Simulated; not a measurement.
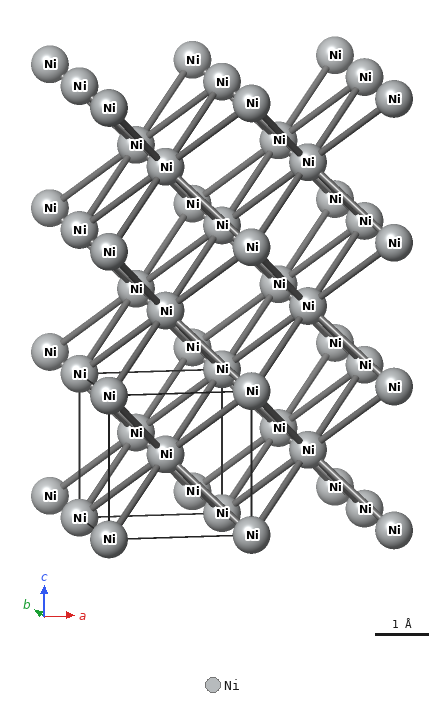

Fig. 1: The input geometry (ball-and-stick view of the cell 2 times as large as that of the calculation, set on its symmetry axes, repeated 2 × 2 × 3, seen slightly off an axis).

**Ni: band-structure calculation**

- system: Ni (Im-3m, 1 atom in the cell)
- method: DFT r2SCAN, scalar-relativistic, plane waves, PAW, spin-polarised

The structure was made by a generator; it need not be a known phase. Figures and captions count atoms from 1; the log counts them from 0 in places.

**Input file**
```yaml
crystal:
  lattice:
    - [-1.3826873386, 1.3826873386, 1.3826873386]
    - [1.3826873386, -1.3826873386, 1.3826873386]
    - [1.3826873386, 1.3826873386, -1.3826873386]
  atoms:
    - { symbol: Ni, position: [0.0, 0.0, 0.0], spin: 0.75 }
basis:
  ecutwfc: 600
  ecutrho_ratio: 5
kpoints:
  mp_grid: { grid: [20, 20, 20] }
  band_path:
    path:
      - [[0.0, 0.0, 0.0], [0.5, -0.5, 0.5], [0.0, 0.0, 0.5], [0.0, 0.0, 0.0], [0.25, 0.25, 0.25], [0.5, -0.5, 0.5]]
      - [[0.25, 0.25, 0.25], [0.0, 0.0, 0.5]]
    npoints: 14
hamiltonian:
  xc: r2scan
scf:
  occupations: { method: gaussian, width: 0.05 }
  n_extra_bands: 11
output:
  forces: true
  stress: true
  eigenvalues: true
  populations: true
  dos: { projected: true, de: 0.02, nscf_kmesh: { grid: [30, 30, 30] } }
  bader: true
magnetization:
  spin_polarized: true
checkpoint:
  read: start.run
  write: ck
  compress: false
  write_wavefunctions: false
  write_every: 100000
```

**Log**
```
Warning: checkpoint.read: spin seed differs: saved 12b6abbf1ca4…, current 077a6aca1427…; the loaded state replaces the seed-built initial guess (but the starting_ns of a DFT+U solve that opens without the state's occupation matrices), so the run may converge into the producing seed's basin, or, where the symmetry group that follows from this deck's starting moments and starting_ns does not hold the saved magnetisation, lose that magnetisation at its first build. Where atoms have moved since the state was saved, this difference can also decide whether moments are moved with them. A self-consistent run of this deck without the state starts from its starting moments and, under a DFT+U term, its starting_ns
scf.n_extra_bands = 11 over 9 filled bands (N_el = 18.0): the run solves 20 bands
Engine: dft, aarch64-unknown-linux-gnu
Pseudopotentials: kind: paw
Pseudopotential: Ni, paw, valence charge 18, recommended cutoff 500 eV (meta_gga), Ni.paw
Functional definition: r2SCAN
  parameter k0 = 0.174
  parameter k1 = 0.065
  parameter a1 = 4.9479
  exchange = r2scan_x(k0 = k0, k1 = k1, a1 = a1)
  correlation = r2scan_c
Crystal: 1 atoms, lattice volume = 10.574 Å³
Basis set: ecut = 600 eV, 369 PW (Γ), exchange–correlation on 96×96×96 points (64 copies of the dense FFT grid, shifted against one another)
Bands: 20, of which v1, the nominal top of the filled ones, is band 9 counted from 1 (8 counted from 0)
Symmetry: 48 space group operations
Space group: Im-3m (ITA 229), of the structure as read, at distance tolerance 2.2e-5 Å
Magnetic group: BNS 229.140 (UNI 1642), of the structure as read, at distance tolerance 2.2e-5 Å
k-points: 256 of 8000
Non-local potential: Ni, projectors of the file, l = 0: 3, l = 1: 2, l = 2: 3, l = 3: 1
PAW form: soft (Blöchl's): semilocal exchange-correlation on the pseudo side does not see the compensation charge
PAW frozen core: Ni, regenerated for the run's functional (the file was generated under x = pbe(κ = 0.804, μ = 0.2195149727645171), c = pbe(β = 0.06672455060314922))
PAW one-centre angular grid: Ni, 590 points (default); XC on 160 Gauss nodes
Initial density: read from a saved state, or passed on in memory by an earlier SCF of this step, an earlier step, the calling program or the single point that the run made first
Stability of the state it starts from, as read at its close in the collinear treatment: not read, because the mixer in use, unlike msr1, does not test its closes by its own steps (another_mixer); its run was given moments
Starting moments: Σ|m| = 0.75 μB on 1 of 1 site; this step starts from the density that it was given
Initial wavefunctions: pseudopotential atomic-orbital guess
Functional: x = r2scan, c = r2scan; τ floored in thin density (d = 2e-4 eV/Å³)
iter 1 solved again at ethr=1.04e-7 eV; its pass at ethr=3.10e-3 eV (dr2=1.87e-5 eV) is discarded
SCF iter   1: F=—  HF=-5845.173443 eV  |F-HF|=—  |Δ(HF+E_count)|=         —  Δρ=2.03e-6 (↑5.19e-7 ↓2.03e-6)  dr2=3.27e-10  dr2_τ=1.39e-12  dr2_m=6.83e-11  M=0.624 μB ∫|m|=0.751 μB  β_m=1.20  ethr=1.04e-7  ⟨swp⟩=3.1  Hψ=79850  notcnv=0
eigensolver tolerance schedule: the retry pair's looser diagonalisation over-reported the residual by 57325.89 of it (diagonalisation noise at an unbounded share of the residual, at the tolerance the schedule requests for it); recorded, not acted on — ethr = c·dr2/N_el stays at c = 1.0e-1
preconditioner: auto → none  [metal: Δε(μ)=0.003 eV  Ē_g=32.105 eV  σ=0.050 eV  W_gap=0.03  n_scr=0 (ndim 8)  ℏωp=36.1 eV  f_vac=0.000  D(μ)=1.21/eV (n_scr^D=18)]
SCF iter   2: F=-5845.173443 eV  HF=-5845.173443 eV  |F-HF|=2.51e-10  |Δ(HF+E_count)|=   1.84e-8  Δρ=8.57e-7 (↑3.13e-7 ↓8.57e-7)  dr2=2.10e-11  dr2_τ=1.08e-12  dr2_m=2.87e-11  M=0.624 μB ∫|m|=0.751 μB  ethr=1.82e-12  ⟨swp⟩=6.3  Hψ=32892  notcnv=0
SCF 1 converged in 2 iterations: F = -5845.173443 eV  dr2 = 2.10e-11
  greatest PAW one-centre occupation: 1.002 electrons in one spin orbital (limit 2), on the Ni atom at site 0 (counted from 0), in its partial waves of l = 1
this state was not tested for a lower state beside it, because the mixer in use, unlike msr1, does not test its closes by its own steps (another_mixer; see scf.mixing.algorithm and scf.lower_state_search)
NSCF: frozen V_eff on 86 k-points
NSCF: frozen V_eff on 752 k-points
SCF converged after 2 iterations
Magnetization: 0.6244 μB (9.3122 up, 8.6878 down)
Absolute magnetization: 0.7518 μB (∫|ρ↑−ρ↓|, with the PAW one-centre terms)
Spin contamination: 0.0142 ħ² per cell (⟨S²⟩ above its minimum at these occupations)
Per-site moments (μB) at R_I (Å): [(0.6802869034051022, 0.9878899475929241)]
Free energy (F): -5845.173443 eV
Harris-Foulkes:  -5845.173443 eV  (|F-HF|=2.51e-10)
Internal energy: -5845.171931 eV  (E = F + TS)
E sigma→0 (E₀):  -5845.172687 eV
Entropy (-TS):   -0.001512 eV (-1.512 meV/atom)
Fermi energy:    18.527675 eV
--- Per-component energies (eV) ---
  E_band       = -297.943272
  E_kinetic    = 282.622896
  E_local      = -3399.360264  (includes V_loc(G=0)·N_el)
  E_nonlocal   = 642.020971
  E_hartree    = 1423.959859
  E_xc         = -78.756845
  E_vxc        = -116.902731  (∫ρ·V_xc dr)
  E_paw        = -1645.469017  (= ΣΔE_a)
  E_vpaw       = -562.900189  (= ΣTr[D̂ρ^β])
  E_aug_tail   = 0.000071  (compensation charges beyond the density's cutoff)
  E_vtau       = 8.656578  (kinetic-family band-sum trace: ∫τ·v_τ [+ j·A + Jᵃ·Aᵃ] dr)
  E_ewald      = -3069.889535
  E_core_change = -0.300069  (= ΣΔE_core)
  E_smearing   = -0.001512  (= −TS)
  E_closure    = -0.000000  (closes the sum)
  Σ components = -5845.173443   (vs F -5845.173443, Δ=0.00e0)
--- Forces (eV/Å), atoms counted from 1 ---
  atom   1  Ni     0.00000000    -0.00000000    -0.00000000
  max |Σ_I F_I| component: 2.95e-29 eV/Å
--- Stress (GPa, compression-positive) ---
       -0.025400      -0.000000      -0.000000
       -0.000000      -0.025400       0.000000
        0.000000       0.000000      -0.025400
  P = ⅓ Tr σ = -0.0254 GPa (-0.254 kbar)
--- Band table (eV; the first three rows and the last of 512) ---
  k-point 0 ↑: bands = ["-88.8201", "-47.5835", "-47.5835", "-47.5835", "9.0201", "15.8090", "15.8090", "15.8090", "17.3818", "17.3818", "46.0444", "46.0444", "46.0444", "51.1699", "51.1699", "52.7390", "52.7390", "52.7390", "52.9042", "52.9042"]
  k-point 1 ↑: bands = ["-88.8191", "-47.5897", "-47.5856", "-47.5834", "9.1302", "15.7839", "15.8078", "15.8589", "17.3557", "17.3838", "45.1177", "45.8457", "45.8843", "50.4211", "50.8063", "50.8407", "51.8308", "53.1094", "54.1392", "54.9112"]
  k-point 2 ↑: bands = ["-88.8160", "-47.6079", "-47.5919", "-47.5833", "9.4562", "15.7116", "15.8003", "16.0054", "17.2882", "17.3902", "42.9914", "45.1594", "45.4903", "48.8809", "49.5898", "49.8901", "52.7638", "54.1309", "56.2182", "57.0656"]
  k-point 255 ↓: bands = ["-87.6183", "-46.6680", "-46.6680", "-46.6680", "14.2181", "14.2181", "19.2532", "19.2532", "19.2532", "28.8311", "28.8311", "28.8311", "34.8304", "34.8304", "39.9090", "61.2113", "70.4534", "70.4534", "70.4534", "71.1268"]
--- Löwdin populations: 1 site ---
  site symbol       q [e]    m [muB]
     0     Ni     17.7810     0.6646
  spilling = 0.012168 (of n_electrons = 18.000000)
--- Bader charges: 1 site ---
  site symbol  charge [e]  shift [e]    m [muB]
     0     Ni      0.0000     0.0000     0.6244
  estimated error of the sums over rays = 1.3e-7 e
```

**File bader_charges.tsv**
```
# site	symbol	x_ang	y_ang	z_ang	partial_charge_e	electrons	volume_ang3	relative_density_drop	shared_charge_e	partial_wave_shift_e	spin_moment_mub
# quadrature_error_electrons = 1.3e-7
0	Ni	0.0000	0.0000	0.0000	0.00000	28.00000	10.57	-	0.00000	0.00000	0.62440
```

**File populations.tsv**
```
# site	symbol	l	j	q_up	q_dn
# orbitals = lowdin
# n_electrons = 18.000000
# spilling = 0.012168
0	Ni	0_3S	-	0.997674	0.997760
0	Ni	0_4S	-	0.459089	0.477433
0	Ni	1_3P	-	2.998926	2.998845
0	Ni	2_3D	-	4.767128	4.084129
```

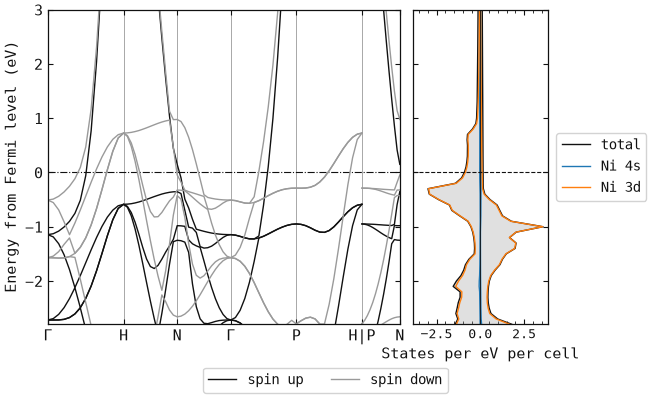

Fig. 2: Band structure along Γ–H–N–Γ–P–H|P–N and density of states (projected on Löwdin-orthogonalised atomic shells), with energies from the Fermi level. Bands cross the Fermi level: a metal at this level of theory.

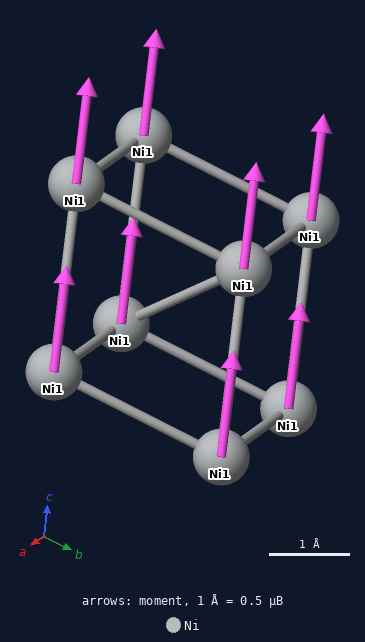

Fig. 3: Magnetic moments of the sites as pink arrows (ball-and-stick view of the cell of the calculation, seen slightly off an axis; atoms are numbered from 1 in the order of the input); small moments hardly show. The run is collinear, so the axis drawn is arbitrary. Site moments: Ni1 (0.68 μB). They are counted near the atoms and needn't add up to the moment of the cell.

**Key numbers**

- outcome: converged
- space group (tolerance 0.01 Å): Im-3m (229)
- electrons treated: 18
- free energy: −5845.1734 eV
- Fermi energy: 18.528 eV
- gap on the k-point mesh: none (metallic)
- net moment of the cell: 0.62 μB
- integrated absolute moment: 0.75 μB
- pressure: −0.03 GPa
- largest force (length of the vector): under 0.001 eV/Å
- hardware: 2 threads of an Arm (aarch64) CPU, shared host
- wall time: 26 s (CPU time 49 s)
- peak memory: 0.5 GiB

**Remarks**

Warnings of the run: no lower state was ruled out.
